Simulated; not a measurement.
System: zincblende NaF, space group F-43m (No. 216), 2 atoms in the primitive cell, relaxed with r2SCAN; unstrained, cubic a = 5.063 Å. The cell is strained biaxially in the (111) plane; the length along [111] and the atoms are relaxed again with r2SCAN. Points keep the names of the unstrained cell; those that the strain makes unlike carry their directions on the cubic axes x, y, z. Method: PBE, built-in PAW set, no spin polarisation, no spin-orbit coupling, 8×8×8 k mesh, 420 eV cutoff, Fermi-Dirac smearing of 0.02 eV.

At 0 % the lowest conduction levels at the points plotted lie 5.63 eV (Γ), 9.97 eV (L [1−1−1]/[1−11]/[11−1]) and 9.97 eV (L [111]) above the valence top at Γ.

**How does each level move from −0.87 % to +4.47 %?**

Γ falls by 0.29 eV, L [1−1−1]/[1−11]/[11−1] falls by 0.53 eV and L [111] rises by 0.18 eV. Unstrained, the L points are equivalent. At +4.47 % the lowest conduction level is 9.49 eV at L [1−1−1]/[1−11]/[11−1] and 10.09 eV at L [111] above the valence top, a splitting of 0.60 eV, or 134 meV for each 1 % of strain on average. The lowest is the one at Γ, over the whole range, so among these points the gap stays direct.

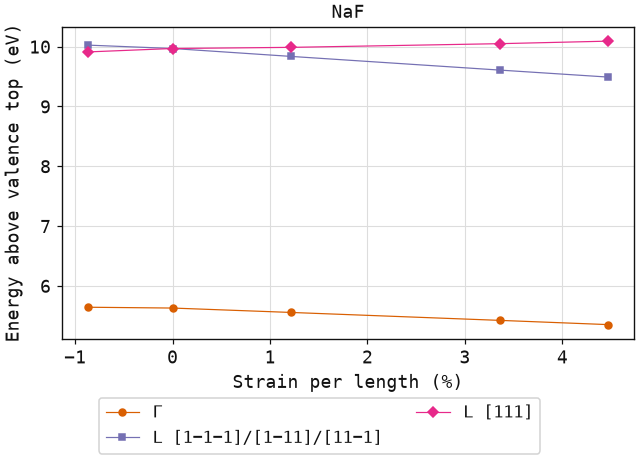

Lowest conduction level at each named k point, counted from the valence-band top at Γ.

| strain | Γ (eV) | L [1−1−1]/[1−11]/[11−1] (eV) | L [111] (eV) |
| --- | --- | --- | --- |
| −0.87 % | 5.64 | 10.02 | 9.91 |
| 0 % | 5.63 | 9.97 | 9.97 |
| +1.22 % | 5.55 | 9.83 | 9.99 |
| +3.36 % | 5.42 | 9.61 | 10.05 |
| +4.47 % | 5.35 | 9.49 | 10.09 |

The strain splits the threefold valence top at Γ, and levels count from its highest part. LDA, GGA and most meta-GGA functionals understate gaps. The usual form of NaF is rocksalt.

Run times: 5 timed runs behind this (PBE single point; inputs of 2 atoms) took 0.47 to 1.5 s of wall time each (median 0.85 s), on 2 to 4 threads of Intel Xeon 6975P-C (Granite Rapids), where recorded. Launch command of the longest: `dft run input.yaml --threads 2 --pin off --max-ram 2211MiB --backend cpu --events-out ev --progress --plain --runs-dir out`. Some hosts were shared, so the times are rough. The program was a development build.
